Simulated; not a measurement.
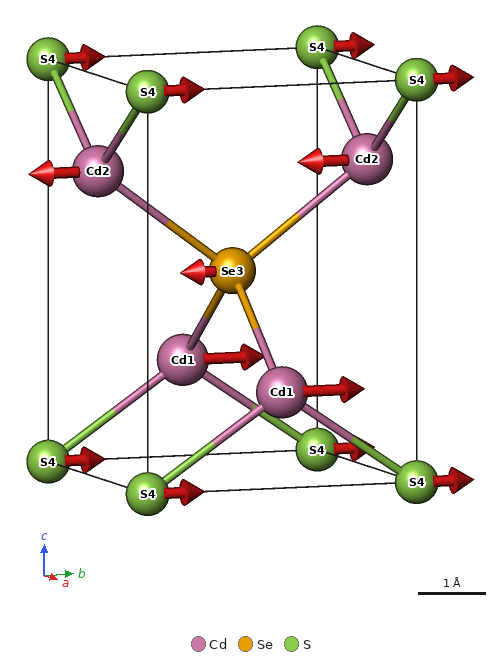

The lowest optical mode of a crystal of Cd₂SeS (a generated structure), space group P-4m2 (No. 115), at the zone centre. The red arrows are the displacements of the atoms (eigenvector over the root of the mass), of arbitrary overall length and sign. Style: ball-and-stick. Shown: the cell of the calculation, slightly off an axis.

The calculation used DFT PBE, scalar-relativistic, plane waves, PAW.

Input
```yaml
crystal:
  lattice:
    - [4.2863606911, 0.0, 0.0]
    - [0.0, 4.2863606911, 0.0]
    - [0.0, 0.0, 6.0581542571]
  atoms:
    - { symbol: Cd, position: [0.0, 0.5, 0.2379784425] }
    - { symbol: Cd, position: [0.5, 0.0, 0.7620215575] }
    - { symbol: Se, position: [0.5, 0.5, 0.5] }
    - { symbol: S, position: [0.0, 0.0, 0.0] }
basis:
  ecutwfc: 420
kpoints:
  mp_grid: { grid: [6, 6, 6] }
hamiltonian:
  xc: pbe
scf:
  occupations: { method: fixed }
output:
  eigenvalues: true
phonons:
  method: dfpt
  dielectric: true
  rigid_motions: translations
  eigenvectors: true
  qmesh: [2, 2, 1]
  temperatures: { t_max: 1000, t_step: 100 }
  qpath:
    path:
      - [[0.0, 0.0, 0.0], [0.0, 0.5, 0.0], [0.5, 0.5, 0.0], [0.0, 0.0, 0.0], [0.0, 0.0, 0.5], [0.0, 0.5, 0.5], [0.5, 0.5, 0.5], [0.0, 0.0, 0.5]]
      - [[0.0, 0.5, 0.0], [0.0, 0.5, 0.5]]
      - [[0.5, 0.5, 0.0], [0.5, 0.5, 0.5]]
    npoints: 8
```

Launched with:
```bash
dft run input.yaml --threads 1 --pin off --max-ram 2560MiB --backend cpu --events-out ev --progress --plain --runs-dir out
```

Frequencies are those without the non-analytic (LO–TO) term.

### Is this crystal at a minimum with respect to the drawn distortion?

Yes: this softest mode has a real frequency, and so have all others here. That speaks for this wave vector alone: the rest of the zone isn't judged here. This is the E mode (doubly degenerate; one member of the set is drawn) at 48 cm⁻¹, the lowest optical level, infrared- and Raman-active by symmetry. All motion is along b; it mainly bends the Cd–Se, Cd–S bonds; the kinetic energy is shared as Cd 83 %, Se 11 %, S 6 %.

The PBE phonon run behind this took 9.3 min of wall time on one thread of Intel Xeon 6975P-C (Granite Rapids), with a peak memory of 1.8 GiB. The host was shared, and the program was a development build.
